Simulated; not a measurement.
# Single-point calculation, with input and output: PbBrF (charge +1) (part 2 of 2)

The same run, continued: PbBrF (P1, 6 atoms in the cell, total charge +1); DFT, PBE, plane waves, PAW, spin-polarised; cutoff 420 eV, 4×4×3 k-mesh, Fermi–Dirac smearing of 0.0232 eV, collinear spins. The structure is a cell in which some sites were substituted by a generator.

Geometry of the input (Å; fractional positions):
```
4.1631  -0.0064  -0.0013
-0.0064  4.1274  -0.0393
-0.0024  -0.0693  7.3945
Pb 0.9576  0.5019  0.2514
Pb 0.5302  0.0465  0.8004
F  0.9711  0.4980  0.6572
F  0.5527  0.9976  0.3526
Br 0.0295  0.0098  0.9956
Br 0.4832  0.5931  0.9738
```

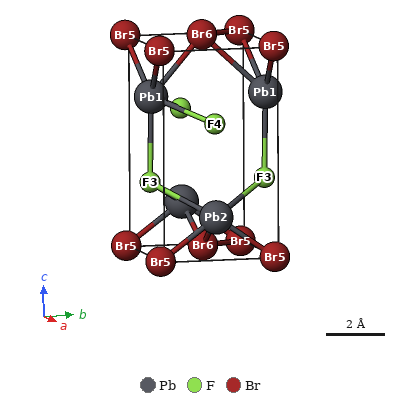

Fig. 1: The structure as given in the input (ball-and-stick view of the cell of the calculation, set on other vectors, seen slightly off an axis; atoms are numbered from 1 in the order of the input).

Log, continued:
```
SCF iter   1: F=—  HF=-44487.972825 eV  |F-HF|=—  |Δ(HF+E_count)|=         —  Δρ=1.58e-1 (↑1.58e-1 ↓1.58e-1)  dr2=1.72e2  dr2_m=0.00e0  M=0.000 μB ∫|m|=0.000 μB  β_m=0.30  ethr=3.10e-3  ⟨swp⟩=7.3  Hψ=5694  notcnv=0
preconditioner: auto → Kerker (q_TF=auto, 2.581 Å⁻¹)  [metal: Δε(μ)=0.014 eV  Ē_g=17.144 eV  σ=0.023 eV  W_gap=0.15  n_scr=38 (ndim 8)  ℏωp=24.4 eV  f_vac=0.123  D(μ)=8.32/eV (n_scr^D=84)]
spin=Collinear: Kerker preconditioning applied to the charge; magnetization (m = ρ↑ − ρ↓) channel mixes plain (no charge-response kernel on spin).
SCF iter   2: F=—  HF=-44473.047610 eV  |F-HF|=—  |Δ(HF+E_count)|=    1.49e1  Δρ=3.84e-2 (↑3.84e-2 ↓3.84e-2)  dr2=8.86e0  dr2_m=0.00e0  M=0.000 μB ∫|m|=0.000 μB  β_m=0.29  ethr=3.10e-3  ⟨swp⟩=3.0  Hψ=2908  notcnv=0  defer=72
SCF iter   3: F=—  HF=-44471.785397 eV  |F-HF|=—  |Δ(HF+E_count)|=    1.26e0  Δρ=2.45e-2 (↑2.45e-2 ↓2.45e-2)  dr2=5.62e0  dr2_m=0.00e0  M=0.000 μB ∫|m|=0.000 μB  β_m=0.58  ethr=3.10e-3  ⟨swp⟩=2.0  Hψ=1957  notcnv=0  defer=78
SCF iter   4: F=—  HF=-44471.285446 eV  |F-HF|=—  |Δ(HF+E_count)|=   5.00e-1  Δρ=3.77e-2 (↑3.77e-2 ↓3.77e-2)  dr2=1.09e1  dr2_m=0.00e0  M=0.000 μB ∫|m|=0.000 μB  β_m=0.42  ethr=3.10e-3  ⟨swp⟩=2.0  Hψ=2522  notcnv=0  defer=78
SCF iter   5: F=—  HF=-44470.171288 eV  |F-HF|=—  |Δ(HF+E_count)|=    1.11e0  Δρ=9.48e-3 (↑9.48e-3 ↓9.48e-3)  dr2=1.49e0  dr2_m=0.00e0  M=0.000 μB ∫|m|=0.000 μB  β_m=0.59  ethr=3.10e-3  ⟨swp⟩=2.0  Hψ=2082  notcnv=0  defer=78
SCF iter   6: F=—  HF=-44469.743016 eV  |F-HF|=—  |Δ(HF+E_count)|=   4.28e-1  Δρ=1.53e-2 (↑1.06e-2 ↓1.53e-2)  dr2=7.21e-1  dr2_m=1.47e-1  M=1.086 μB ∫|m|=1.092 μB  ethr=1.64e-3  ⟨swp⟩=2.0  Hψ=1782  notcnv=0  defer=78
Mixer restart at iter 6: flushing history
SCF iter   7: F=—  HF=-44469.975183 eV  |F-HF|=—  |Δ(HF+E_count)|=         —  Δρ=8.20e-3 (↑8.20e-3 ↓6.54e-3)  dr2=5.46e-1  dr2_m=2.73e-2  M=0.463 μB ∫|m|=0.501 μB  β_m=0.59  ethr=7.92e-4  ⟨swp⟩=3.1  Hψ=4307  notcnv=0  defer=124
SCF iter   8: F=—  HF=-44469.974519 eV  |F-HF|=—  |Δ(HF+E_count)|=   6.64e-4  Δρ=9.22e-3 (↑4.54e-3 ↓9.22e-3)  dr2=2.71e-1  dr2_m=2.66e-2  M=0.312 μB ∫|m|=0.353 μB  β_m=0.64  ethr=6.00e-4  ⟨swp⟩=2.0  Hψ=3501  notcnv=0  defer=150
SCF iter   9: F=—  HF=-44469.974003 eV  |F-HF|=—  |Δ(HF+E_count)|=   5.16e-4  Δρ=5.74e-3 (↑5.74e-3 ↓5.65e-3)  dr2=2.91e-1  dr2_m=7.32e-3  M=0.259 μB ∫|m|=0.284 μB  β_m=0.23  ethr=2.98e-4  ⟨swp⟩=2.0  Hψ=4721  notcnv=0  defer=156
SCF iter  10: F=—  HF=-44469.961289 eV  |F-HF|=—  |Δ(HF+E_count)|=   1.27e-2  Δρ=2.57e-3 (↑2.57e-3 ↓2.42e-3)  dr2=1.08e-1  dr2_m=3.57e-3  M=0.175 μB ∫|m|=0.196 μB  β_m=0.42  ethr=2.98e-4  ⟨swp⟩=1.7  Hψ=3008  notcnv=0  defer=156
SCF iter  11: F=—  HF=-44469.958137 eV  |F-HF|=—  |Δ(HF+E_count)|=   3.15e-3  Δρ=2.22e-3 (↑1.64e-3 ↓2.22e-3)  dr2=2.34e-2  dr2_m=2.69e-3  M=0.008 μB ∫|m|=0.045 μB  β_m=0.70  ethr=1.19e-4  ⟨swp⟩=2.0  Hψ=3668  notcnv=0  defer=156
Mixer restart at iter 11: flushing history
SCF iter  12: F=—  HF=-44469.961827 eV  |F-HF|=—  |Δ(HF+E_count)|=         —  Δρ=5.98e-4 (↑5.98e-4 ↓5.98e-4)  dr2=6.96e-3  dr2_m=0.00e0  M=0.000 μB ∫|m|=0.000 μB  β_m=0.70  ethr=2.57e-5  ⟨swp⟩=5.5  Hψ=3126  notcnv=0  defer=78
SCF iter  13: F=—  HF=-44469.962549 eV  |F-HF|=—  |Δ(HF+E_count)|=   7.22e-4  Δρ=5.44e-4 (↑5.44e-4 ↓5.44e-4)  dr2=3.69e-3  dr2_m=0.00e0  M=0.000 μB ∫|m|=0.000 μB  β_m=0.85  ethr=7.65e-6  ⟨swp⟩=1.0  Hψ=1664  notcnv=0  defer=78
SCF iter  14: F=—  HF=-44469.963193 eV  |F-HF|=—  |Δ(HF+E_count)|=   6.44e-4  Δρ=7.88e-4 (↑7.88e-4 ↓7.88e-4)  dr2=6.29e-3  dr2_m=0.00e0  M=0.000 μB ∫|m|=0.000 μB  β_m=0.46  ethr=4.06e-6  ⟨swp⟩=2.0  Hψ=2038  notcnv=0  defer=78
SCF iter  15: F=—  HF=-44469.963226 eV  |F-HF|=—  |Δ(HF+E_count)|=   3.31e-5  Δρ=3.07e-4 (↑3.07e-4 ↓3.07e-4)  dr2=1.23e-3  dr2_m=0.00e0  M=0.000 μB ∫|m|=0.000 μB  β_m=0.54  ethr=4.06e-6  ⟨swp⟩=2.0  Hψ=2034  notcnv=0  defer=78
SCF iter  16: F=—  HF=-44469.963218 eV  |F-HF|=—  |Δ(HF+E_count)|=   7.75e-6  Δρ=1.19e-4 (↑1.19e-4 ↓1.19e-4)  dr2=1.23e-4  dr2_m=0.00e0  M=0.000 μB ∫|m|=0.000 μB  β_m=0.77  ethr=1.35e-6  ⟨swp⟩=2.0  Hψ=1625  notcnv=0  defer=78
SCF iter  17: F=—  HF=-44469.963202 eV  |F-HF|=—  |Δ(HF+E_count)|=   1.63e-5  Δρ=4.08e-5 (↑4.08e-5 ↓4.08e-5)  dr2=1.61e-5  dr2_m=0.00e0  M=0.000 μB ∫|m|=0.000 μB  β_m=0.87  ethr=1.35e-7  ⟨swp⟩=2.0  Hψ=1632  notcnv=0  defer=78
SCF iter  18: F=—  HF=-44469.963377 eV  |F-HF|=—  |Δ(HF+E_count)|=   1.75e-4  Δρ=1.28e-5 (↑1.28e-5 ↓1.28e-5)  dr2=1.96e-6  dr2_m=0.00e0  M=0.000 μB ∫|m|=0.000 μB  β_m=0.93  ethr=1.77e-8  ⟨swp⟩=2.0  Hψ=2067  notcnv=0  defer=78
SCF iter  19: F=—  HF=-44469.963377 eV  |F-HF|=—  |Δ(HF+E_count)|=   4.84e-7  Δρ=4.08e-6 (↑4.08e-6 ↓4.08e-6)  dr2=1.84e-7  dr2_m=0.00e0  M=0.000 μB ∫|m|=0.000 μB  β_m=0.91  ethr=2.15e-9  ⟨swp⟩=3.0  Hψ=2397  notcnv=0  defer=78
iter 20 met the thresholds in force, and the SCF goes on: an eigenvalue changes by 1.03 meV, over its tolerance of 0.50 meV (output.eigenvalues, Limitations)
SCF iter  20: F=-44469.963377 eV  HF=-44469.963377 eV  |F-HF|=5.29e-8  |Δ(HF+E_count)|=   1.31e-9  Δρ=2.26e-6 (↑2.26e-6 ↓2.26e-6)  dr2=8.62e-8  dr2_m=0.00e0  M=0.000 μB ∫|m|=0.000 μB  β_m=0.95  ethr=1.10e-10  ⟨swp⟩=14.0  Hψ=9636  notcnv=0
iter 21 met the thresholds in force, and the SCF goes on: an eigenvalue changes by 0.76 meV, over its tolerance of 0.50 meV (output.eigenvalues, Limitations)
SCF iter  21: F=-44469.963377 eV  HF=-44469.963377 eV  |F-HF|=2.68e-8  |Δ(HF+E_count)|=   3.96e-9  Δρ=1.51e-6 (↑1.51e-6 ↓1.51e-6)  dr2=3.55e-8  dr2_m=0.00e0  M=0.000 μB ∫|m|=0.000 μB  β_m=1.00  ethr=9.47e-11  ⟨swp⟩=6.2  Hψ=7922  notcnv=0
Mixer restart at iter 21: flushing history
SCF iter  22: F=-44469.963376 eV  HF=-44469.963378 eV  |F-HF|=1.34e-6  |Δ(HF+E_count)|=   1.53e-7  Δρ=1.31e-5 (↑1.31e-5 ↓1.31e-5)  dr2=1.41e-6  dr2_m=0.00e0  M=0.000 μB ∫|m|=0.000 μB  β_m=1.00  ethr=3.90e-11  ⟨swp⟩=3.0  Hψ=2527  notcnv=0  κ⁻¹=1.0e0(r=1)
SCF iter  23: F=-44469.963377 eV  HF=-44469.963377 eV  |F-HF|=4.68e-8  |Δ(HF+E_count)|=   1.47e-7  Δρ=2.17e-6 (↑2.17e-6 ↓2.17e-6)  dr2=5.01e-8  dr2_m=0.00e0  M=0.000 μB ∫|m|=0.000 μB  ethr=3.90e-11  ⟨swp⟩=6.5  Hψ=8230  notcnv=0
SCF 1 converged in 23 iterations: F = -44469.963377 eV  dr2 = 5.01e-8
  greatest PAW one-centre occupation: 1.000 electrons in one spin orbital (limit 2), on the Pb atom at site 0 (counted from 0), in its partial waves of l = 0
SCF converged after 23 iterations
an eigenvalue changed by more than its tolerance at an iteration that met the thresholds in force, so the SCF went on 2 times, its first undamped step at iteration 21: the last check found none over its tolerance
Magnetization: 0.0000 μB (45.5000 up, 45.5000 down)
Absolute magnetization: 0.0000 μB (∫|ρ↑−ρ↓|)
Spin contamination: 0.0000 ħ² per cell (⟨S²⟩ above its minimum at these occupations)
Per-site moments (μB) at R_I (Å): [(0.0, 1.1337523095796957), (0.0, 0.9473806004518681), (0.0, 1.1681158622265853), (0.0, 1.1337523095796957), (0.0, 1.046454365749211), (0.0, 0.9473806004518681)]
Free energy (F): -44469.963377 eV
Harris-Foulkes:  -44469.963377 eV  (|F-HF|=4.68e-8)
Internal energy: -44469.955917 eV  (E = F + TS)
E sigma→0 (E₀):  -44469.959647 eV
Entropy (-TS):   -0.007461 eV (-1.243 meV/atom)
Fermi energy:    8.469080 eV
--- Per-component energies (eV) ---
  E_band       = -2516.188616
  E_kinetic    = 2695.018010
  E_local      = -20327.505206  (includes V_loc(G=0)·N_el)
  E_nonlocal   = 1473.535195
  E_hartree    = 7217.124849
  E_xc         = -1034.326872
  E_vxc        = -1149.035164  (∫ρ·V_xc dr)
  E_paw        = -24573.156740  (= ΣΔE_a)
  E_vpaw       = 357.539644  (= ΣTr[D̂ρ^β])
  E_aug_tail   = -0.002060  (compensation charges beyond the density's cutoff)
  E_ewald      = -9920.643093
  E_smearing   = -0.007461  (= −TS)
  E_closure    = 0.000000  (closes the sum)
  E_deformation_potential = 15.607989  (in the stress; not in F)
  Σ components = -44469.963377   (vs F -44469.963377, Δ=0.00e0)
--- Forces (eV/Å), atoms counted from 1 ---
  atom   1  Pb    -0.51006533     0.17743977     4.65099966
  atom   2  Pb     1.15288919     4.37031080   -10.53251770
  atom   3  F     -0.19694498    -0.09528234     0.15853992
  atom   4  F      0.40556465     0.06974482    -0.58961280
  atom   5  Br    -1.18105006     1.56964277     2.00642558
  atom   6  Br     0.32962320    -6.09185189     4.30627657
  max |Σ_I F_I| component: 1.11e-4 eV/Å
--- Stress (GPa, compression-positive) ---
       24.322906      -1.163520      -1.266785
       -1.163520      31.745264      -6.223238
       -1.266785      -6.223237      18.484778
  P = ⅓ Tr σ = 24.8510 GPa (248.510 kbar)
--- Band table (eV; the first three rows and the last of 52) ---
  k-point 0 ↑: bands = ["-130.0799", "-129.8292", "-71.8329", "-71.8196", "-71.8104", "-71.5532", "-71.5390", "-71.5231", "-53.2049", "-53.1877", "-53.1443", "-53.0747", "-53.0696", "-53.0200", "-53.0127", "-52.9901", "-52.9464", "-52.9432", "-12.1433", "-12.0478", "-9.7316", "-8.3341", "-7.6447", "-7.6403", "-7.4651", "-7.4036", "-7.1490", "-7.0825", "-7.0694", "-7.0240", "-7.0013", "-4.9772", "-0.2161", "2.0441", "2.8578", "3.5549", "6.2806", "6.4632", "7.0848", "7.2276", "7.2511", "7.3840", "7.5328", "7.7910", "7.9303", "8.1272", "11.3360", "12.4206", "12.7696", "13.3971", "14.7626", "15.4412", "16.6869", "17.3312", "18.0257"]
  k-point 1 ↑: bands = ["-130.0799", "-129.8292", "-71.8329", "-71.8196", "-71.8104", "-71.5532", "-71.5390", "-71.5231", "-53.2044", "-53.1879", "-53.1451", "-53.0751", "-53.0690", "-53.0193", "-53.0136", "-52.9900", "-52.9463", "-52.9434", "-12.1394", "-12.0507", "-9.7341", "-8.3338", "-7.6452", "-7.6410", "-7.4649", "-7.4037", "-7.1490", "-7.0824", "-7.0706", "-7.0229", "-7.0015", "-4.9770", "-0.1981", "2.0395", "2.8633", "3.5692", "6.2366", "6.3654", "6.8786", "7.2440", "7.2630", "7.5011", "7.5927", "7.7858", "7.9293", "8.3629", "10.8177", "12.5681", "13.0869", "13.4375", "14.7740", "15.4788", "16.7993", "17.4842", "18.3943"]
  k-point 2 ↑: bands = ["-130.0799", "-129.8292", "-71.8329", "-71.8196", "-71.8103", "-71.5531", "-71.5390", "-71.5231", "-53.2053", "-53.1880", "-53.1441", "-53.0752", "-53.0692", "-53.0195", "-53.0137", "-52.9899", "-52.9467", "-52.9436", "-12.1322", "-12.0416", "-9.6040", "-8.3483", "-7.6436", "-7.5092", "-7.4510", "-7.4159", "-7.1189", "-7.0767", "-7.0635", "-7.0086", "-6.9704", "-5.3272", "-0.3313", "2.2511", "2.7714", "3.5225", "5.4753", "6.0223", "6.6612", "7.0102", "7.3386", "7.4706", "7.5729", "7.7090", "7.8872", "8.4749", "12.1937", "12.8437", "12.9086", "14.1744", "14.5922", "14.9196", "17.4331", "18.2111", "18.6886"]
  k-point 25 ↓: bands = ["-130.0799", "-129.8292", "-71.8328", "-71.8196", "-71.8104", "-71.5532", "-71.5389", "-71.5231", "-53.2045", "-53.1883", "-53.1435", "-53.0745", "-53.0699", "-53.0202", "-53.0127", "-52.9898", "-52.9458", "-52.9436", "-12.1192", "-12.0303", "-9.2191", "-8.6276", "-7.5774", "-7.4655", "-7.4184", "-7.1968", "-7.1483", "-7.0396", "-7.0081", "-7.0044", "-6.1480", "-5.9377", "-1.7856", "0.3242", "3.6057", "3.8679", "4.5287", "5.9593", "6.9277", "7.0136", "7.4525", "7.4859", "7.6512", "7.7674", "8.5434", "9.1568", "12.5860", "12.9340", "13.4213", "14.4779", "15.4261", "15.9085", "16.6770", "17.8365", "18.9389"]
```

File rho_z.tsv:
```
# z_ang	rho[e/angstrom^3]	rho_spin[e/angstrom^3]
# format = dft-planar-average/11
# lattice	4.163111000	-0.006436000	-0.001348000
# lattice	-0.006436000	4.127417000	-0.039339000
# lattice	-0.002376000	-0.069348000	7.394520000
# sites	6
# site	82	3.982884354	2.047805110	1.837896856
# site	82	2.204892817	0.133180025	5.916028243
# site	9	4.038134582	2.003551695	4.838993795
# site	9	2.293813586	4.089679626	2.567272028
# site	35	0.120391594	-0.028927510	7.361892912
# site	35	2.005638318	2.377299271	7.176977955
0.000000	1.924538e0	0.000000e0
0.147897	1.568008e0	0.000000e0
0.295794	1.097461e0	0.000000e0
0.443691	6.829499e-1	0.000000e0
0.591588	4.178342e-1	0.000000e0
0.739485	2.891289e-1	0.000000e0
0.887381	2.398124e-1	0.000000e0
1.035278	2.451743e-1	0.000000e0
1.183175	3.230180e-1	0.000000e0
1.331072	5.002036e-1	0.000000e0
1.478969	7.663664e-1	0.000000e0
1.626866	1.052737e0	0.000000e0
1.774763	1.256513e0	0.000000e0
1.922660	1.297679e0	0.000000e0
2.070557	1.187663e0	0.000000e0
2.218454	1.020085e0	0.000000e0
2.366351	8.738852e-1	0.000000e0
2.514247	7.566199e-1	0.000000e0
2.662144	6.440585e-1	0.000000e0
2.810041	5.036428e-1	0.000000e0
2.957938	3.339084e-1	0.000000e0
3.105835	1.900002e-1	0.000000e0
3.253732	1.041961e-1	0.000000e0
3.401629	6.232552e-2	0.000000e0
3.549526	4.162280e-2	0.000000e0
3.697423	3.270061e-2	0.000000e0
3.845320	3.487769e-2	0.000000e0
3.993217	4.762858e-2	0.000000e0
4.141114	7.373804e-2	0.000000e0
4.289010	1.291586e-1	0.000000e0
4.436907	2.346568e-1	0.000000e0
4.584804	3.810590e-1	0.000000e0
4.732701	5.071973e-1	0.000000e0
4.880598	5.649333e-1	0.000000e0
5.028495	5.553821e-1	0.000000e0
5.176392	5.164665e-1	0.000000e0
5.324289	5.443978e-1	0.000000e0
5.472186	7.060923e-1	0.000000e0
5.620083	9.592132e-1	0.000000e0
5.767980	1.194162e0	0.000000e0
5.915876	1.301077e0	0.000000e0
6.063773	1.231331e0	0.000000e0
6.211670	1.030980e0	0.000000e0
6.359567	8.038122e-1	0.000000e0
6.507464	6.640772e-1	0.000000e0
6.655361	7.121295e-1	0.000000e0
6.803258	9.825595e-1	0.000000e0
6.951155	1.402197e0	0.000000e0
7.099052	1.807644e0	0.000000e0
7.246949	2.016452e0	0.000000e0
```

Summary:

```csv
quantity,value
outcome,converged
space group (tolerance 0.01 Å),P1 (1)
electrons treated,91
free energy,−44469.9634 eV
Fermi energy,8.469 eV
net moment of the cell,0.00 μB
integrated absolute moment,0.00 μB
pressure,24.85 GPa
largest force (length of the vector),11.461 eV/Å
hardware,"1 thread of AMD EPYC (Zen 5), 128 GiB of memory available, shared host"
wall time,20 s
peak memory,0.54 GiB
```

Settings noted for this run: hamiltonian.pseudopotentials set to {"kind": "paw", "source": "dft"} (from {"kind": "paw"}). The program warns: the cutoff is below the recommended one; spin is on but no starting moments are given. Spin–orbit coupling is left out, which matters for Pb.
